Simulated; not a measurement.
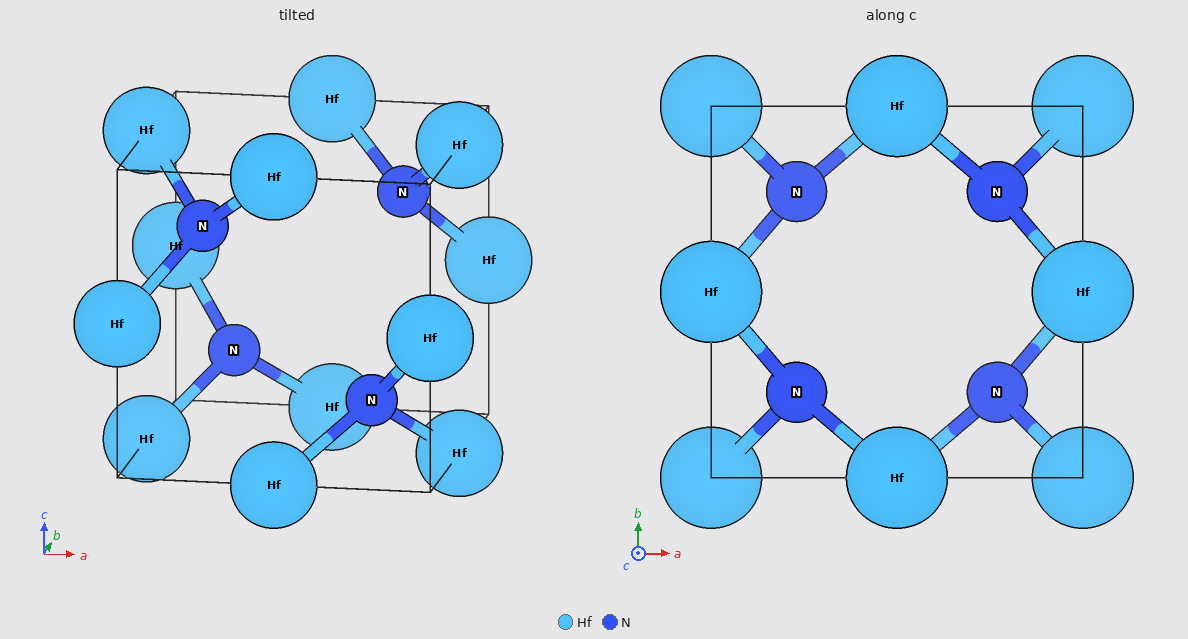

The figure gives a ball-and-stick picture of the atoms, viewed slightly off an axis and along the c axis. The conventional unit cell is outlined; an atom on or near a face, edge or corner is repeated at each equivalent position. Cell: a = 4.90 Å, b = 4.90 Å, c = 4.90 Å, α = 90.00°, β = 90.00°, γ = 90.00°.

Its origin is a structure type filled with these elements by a generator (whether the compound takes this form wasn't checked). Earlier steps of the study may have refined or changed the cell and positions. It was run through an electronic-structure code as a DFT input.

**State composition, symmetry and coordination.**

It has the composition Hf₃N₄. It takes space group P-43m (No. 215) on a primitive cubic lattice. It has 7 atoms to the cell (3 Hf, 4 N). Hf is coordinated by four N in a distorted tetrahedral arrangement at about 2.1 Å. Each N is bonded to three Hf at about 2.1 Å. Some metal-metal contacts may not be counted. The bonds build a three-dimensional framework.

All computed values are from DFT PBE, scalar-relativistic, plane waves, PAW. Settings: an energy cutoff of 420 eV, k-mesh 6×6×6, Gaussian smearing of 0.02 eV, no spin polarisation.

**What is the band gap, if any?**

A semiconductor at this level, with a gap of 2.20 eV, indirect.

**What are the atomic charges by Bader's partition?**

Hf +2.22 e; N -1.67 e.

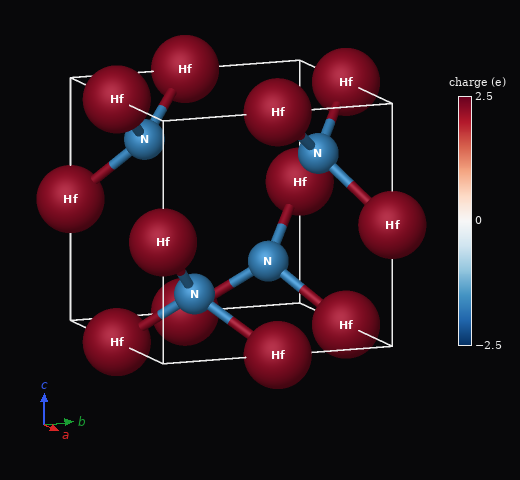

The atoms coloured by those charges. The run's cell of 7 atoms is drawn.

**Do the forces and the stress vanish for this geometry?**

Yes. All forces vanish to within 0.01 eV/Å. The pressure is 0.0 GPa, close to zero.

The PBE single point behind this (7 atoms in its input) took 2.1 min on one thread of Arm Neoverse V2, with a peak memory of 0.59 GiB. The command was `dft run input.yaml --threads 1 --pin off --max-ram 2048MiB --backend cpu --events-out ev --progress --plain --runs-dir out`. The host was shared, so the time is rough. The program was a development build.
